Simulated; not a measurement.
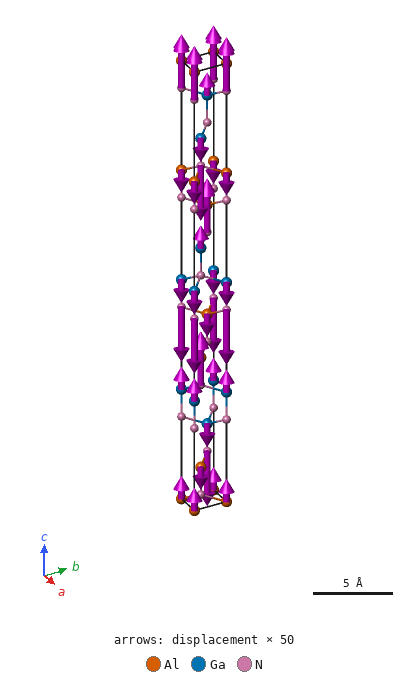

A relaxation of solid AlGaN$_{2}$ (a generated structure, set up in R3m). The starting structure is drawn; purple arrows show the displacements (the part carried along by the change of the cell is left out), magnified 50 times.

A ball-and-stick model of the conventional cell (3 times the calculation's cell), seen slightly off an axis. Lengths and directions refer to the drawn axes.

Method: DFT, PBE, plane waves, PAW.

The input:
```yaml
crystal:
  lattice:
    - [1.4740212775, 0.8510265814, 9.6282666667]
    - [-1.4740212775, 0.8510265814, 9.6282666667]
    - [0.0, -1.7020531628, 9.6282666667]
  atoms:
    - { symbol: Al, position: [1.0, 0.0, 0.0] }
    - { symbol: Al, position: [0.25, 0.25, 0.25] }
    - { symbol: Ga, position: [0.5, 0.5, 0.5] }
    - { symbol: Ga, position: [0.75, 0.75, 0.75] }
    - { symbol: "N", position: [0.3125, 0.3125, 0.3125] }
    - { symbol: "N", position: [0.5625, 0.5625, 0.5625] }
    - { symbol: "N", position: [0.8125, 0.8125, 0.8125] }
    - { symbol: "N", position: [0.0625, 0.0625, 0.0625] }
kpoints:
  mp_grid: { grid: [10, 10, 10] }
hamiltonian:
  xc: pbe
scf:
  occupations: { method: fermi_dirac, width: 0.02 }
relax:
  f_tol: 0.005
  cell: {}
```

Run as
```bash
dft run input.yaml --threads 4 --pin off --max-ram 6451MiB --backend cpu --events-out ev --progress --plain --runs-dir out
```

What did the optimiser do to the structure, and how much energy did it gain?

Answer. The atom that moves furthest relative to the cell is N6 (0.073 Å along −c). Largest moves by element: N 0.073 Å, Ga 0.031 Å, Al 0.030 Å. The drawn cell changes as follows: a = b 2.948 → 3.165 Å (+7.3 %), c 28.885 → 31.020 Å (+7.4 %); the volume changes by +23.8 %. Among the contacts that change: Ga3–N6 1.805 → 1.980 Å, Ga4–N7 1.805 → 1.965 Å, Ga3–N7 1.805 → 1.950 Å, Al1–N5 1.805 → 1.928 Å. The space group stays R3m (No. 160). After 7 accepted moves (9 points after the start) the energy has fallen by 354 meV per atom. The largest force component goes from 1.6 to 0.0019 eV/Å. The pressure goes from 61.19 to 0.01 GPa. At 2 points the geometry stayed and the basis and grid were re-selected for the new cell (energy shift of 17.8 meV per atom at most each time).

The PBE relaxation behind this (8 atoms in its input) took 40 s of wall time on 4 threads of AMD EPYC 9R14 (Zen 4), with a peak memory of 0.65 GiB. The host was shared with other jobs. The program was a development build.
